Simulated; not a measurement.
System: fluorite-type HfO$_{2}$, space group Fm-3m (No. 225), 3 atoms in the primitive cell, relaxed with r2SCAN; unstrained, cubic a = 5.058 Å. The cell is strained along x with the other two lengths held; symmetry fixes the atoms. Points keep the names and reduced coordinates of the unstrained primitive cell. Computed with an electronic-structure code: r2SCAN, built-in PAW set, no spin polarisation, no spin-orbit coupling, 8×8×8 k mesh, 500 eV cutoff, fixed occupations.

At 0 % the direct gaps are 4.30 eV (X [100]), 4.30 eV (X [010]/[001]) and 7.03 eV (L).

**How does each gap move from −2.58 % to +2.36 %?**

X [100] rises by 0.24 eV, X [010]/[001] falls by 0.30 eV and L falls by 0.23 eV. Straight lines through the points have slopes of +48 at X [100], −63 at X [010]/[001] and −48 at L (meV for each 1 % of strain). The points bend away from straight lines by up to 0.05 eV, so these are means over the range.

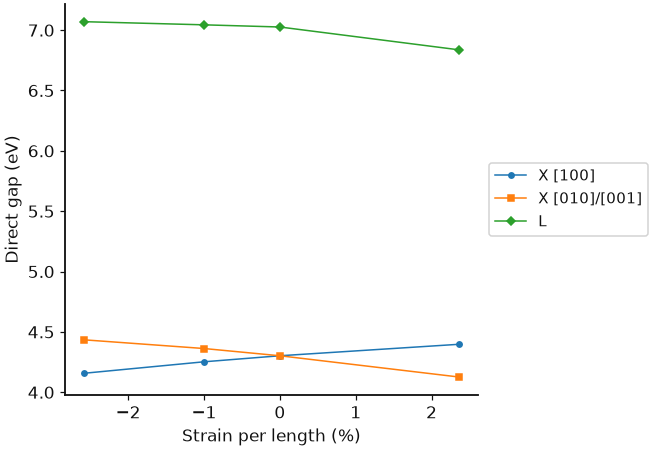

Direct gap at each named k point. The names follow the standardised cell of this lattice; in reduced coordinates of the cell that was run, L is (0.5, 0.5, 0.5).

```csv
strain,X [100] (eV),X [010]/[001] (eV),L (eV)
−2.58 %,4.16,4.43,7.07
−1 %,4.25,4.36,7.04
0 %,4.30,4.30,7.03
+2.36 %,4.40,4.13,6.84
```

Spin-orbit coupling is left out, which matters for Hf. The PAW data sets were made with another functional. LDA, GGA and most meta-GGA functionals understate gaps. The cell was built by a generator and needn't be a form met in nature. The usual form of HfO2 is monoclinic (baddeleyite). Γ is left out: the lowest level there has a kink along the series, as when two levels cross.

Run times: 4 timed runs behind this (r2SCAN single point; inputs of 3 atoms) took 2.2 to 2.5 s of wall time each, on 4 threads of Intel Xeon at 2.7 GHz (where recorded). Launch command of the longest: `dft run input.yaml --threads 4 --pin off --max-ram 4608MiB --backend cpu --events-out ev --progress --plain --runs-dir out`. Some hosts were shared with other jobs. The program was a development build.
